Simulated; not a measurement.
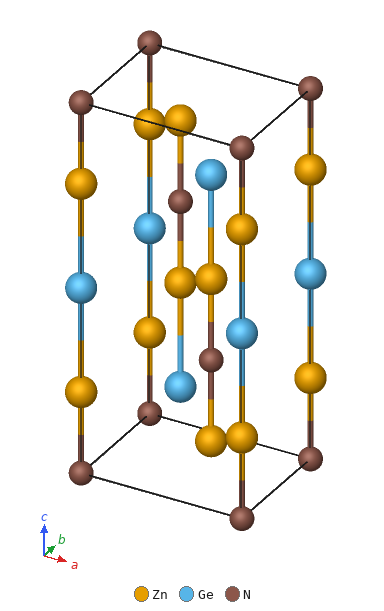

We look at a ball-and-stick model of the crystal slightly off an axis. Atoms at the boundary of the conventional unit cell (the box) are drawn once for each face, edge or corner they touch. Cell: a = 5.17 Å, b = 5.17 Å, c = 8.44 Å, α = 90.00°, β = 90.00°, γ = 120.00°.

It goes back to a random cell made by a generator, so it need not be a real form of the compound. Earlier steps of the study may have refined or changed the cell and positions. The program was used for an electronic-structure calculation on it.

What can be read from this drawing?

Answer. Composition: Zn$_{2}$GeN. The structure has R-3m (No. 166) symmetry and a rhombohedral (trigonal R) lattice. The cell has 12 atoms, namely 6 Zn, 3 Ge, 3 N. Neighbours within bonding distance: Zn 2, Ge 2 and N 2.

Calculation details: DFT PBE, scalar-relativistic, plane waves, PAW; 420 eV cutoff, k-points about 0.13 Å⁻¹ apart, Gaussian smearing of 0.1 eV, no spin polarisation.

Metal or not?

Answer. No gap: in this calculation bands cross the Fermi level.

List the Bader charges.

Answer. Zn +0.60 e; Ge -0.06 e; N -1.13 e.

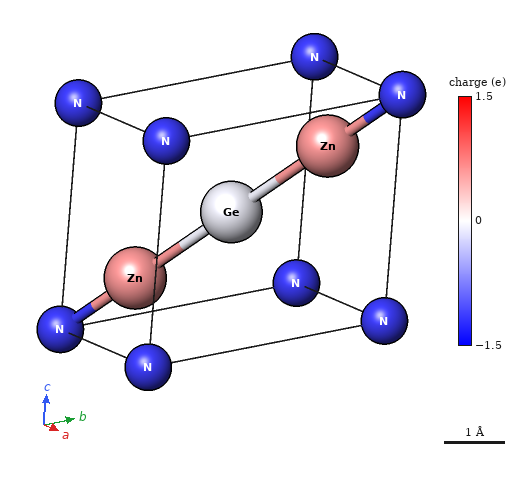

The atoms coloured by those charges. The run's cell of 4 atoms is drawn, so axes and origin can differ from the first picture.

Is this the optimised geometry for these settings?

Answer. Yes. All forces vanish to within 0.01 eV/Å. The pressure is 0.0 GPa, close to zero.

Run time: the PBE single point behind this (4 atoms in its input) took 98 s on one thread of Arm Neoverse V1, with a peak memory of 0.68 GiB. Command: `dft run input.yaml --threads 1 --pin off --max-ram 2560MiB --backend cpu --events-out ev --progress --plain --runs-dir out`. The host was shared with other jobs. The program was a development build.
